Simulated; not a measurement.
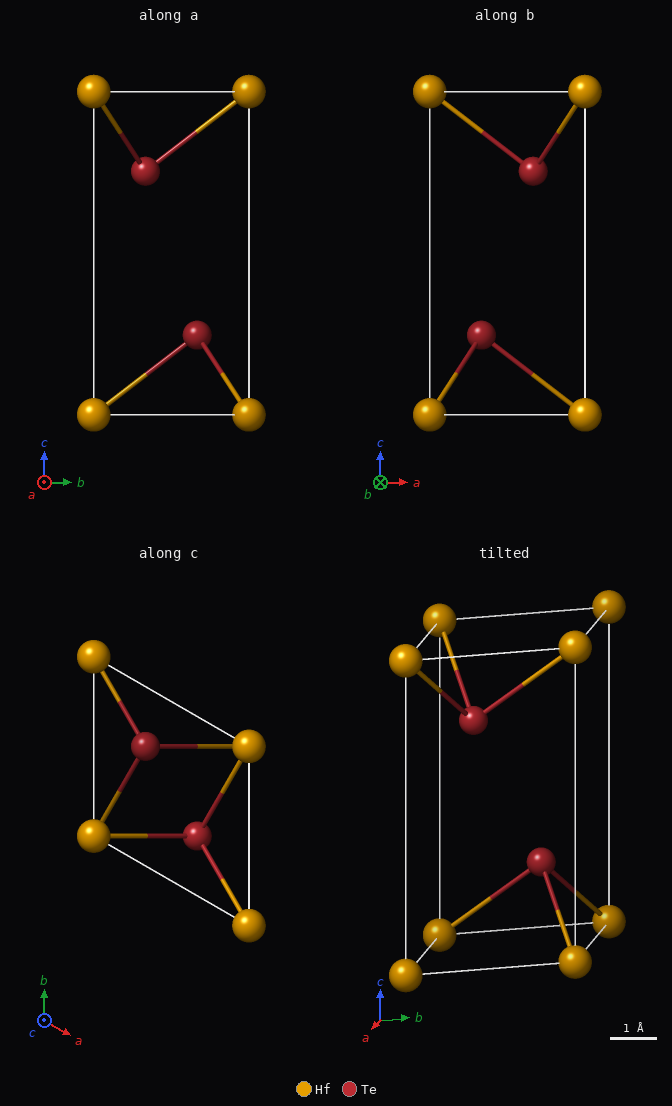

We look at a ball-and-stick model of the crystal along the a axis, along the b axis, along the c axis and slightly off an axis. The conventional unit cell is drawn as a box.

Lattice parameters: a = 3.981 Å, b = 3.981 Å, c = 7.178 Å, α = 90.00°, β = 90.00°, γ = 120.00°. Put a along x and b in the xy plane.

Question: Write down what is shown as a POSCAR file, with free fractional coordinates to two decimals.

Answer:
```
Hf Te
1.0
     3.981    0.000    0.000
    -1.990    3.447    0.000
     0.000    0.000    7.178
Hf Te
1 2
Direct
  0.00 0.00 0.00
  0.3333 0.6667 0.25
  0.6667 0.3333 0.75
```

The cell started as a structure type filled with these elements by a generator (whether the compound takes this form wasn't checked). Earlier steps of the study may have refined or changed the cell and positions. An electronic-structure calculation with the program was run on it.

Timing: the run behind this (3 atoms in its input) needed 77 s (wall time) on one thread (processor not recorded). The program was a development build.
